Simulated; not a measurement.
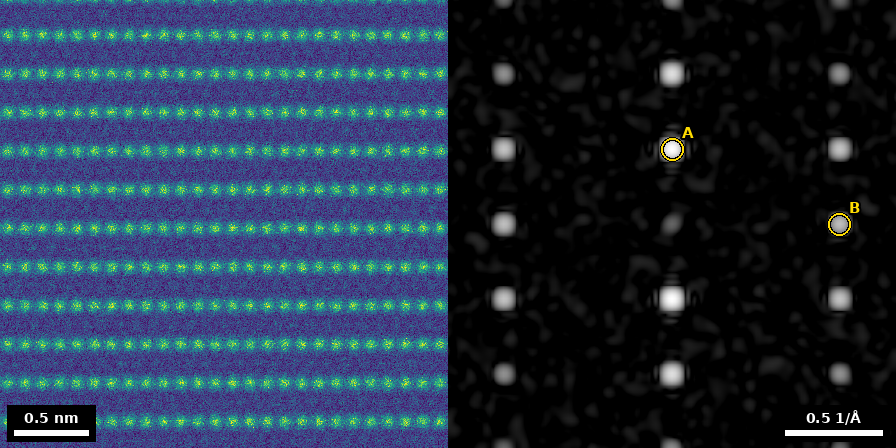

iDPC-like image of BeSe (F-43m, No. 216) along [210]. Simulated as the projected potential of neutral atoms (B = 0.5 Å²) blurred by a 0.50 Å probe, the thin-sample limit of integrated differential phase contrast. Shot noise was added. Model: the geometry relaxed with DFT, PAW plane waves, pbe; the starting structure was generated, so it need not be a known form of this composition.

The right panel is the modulus of the image's Fourier transform on a logarithmic scale.

a = 5.177 Å, b = 5.177 Å, c = 5.177 Å, α = 90.00°, β = 90.00°, γ = 90.00°

Question: Index the marked spots and give their plane spacings (the zone axis points at the viewer; indices equivalent by symmetry, or all signs reversed, are as good).

Answer: A: (0 0 -2), d = 2.59 Å; B: (2 -4 0), d = 1.16 Å. A and B enclose 90°, and every spot obeys the zone law hu + kv + lw = 0 for [210].

Timing: the run behind this (2 atoms in its input) needed 15 s of wall time on 2 threads (processor not recorded). The command was `dft run input.yaml --threads 2 --pin off --max-ram 2560MiB --backend cpu --events-out ev --progress --plain --runs-dir out`. The program was a development build.
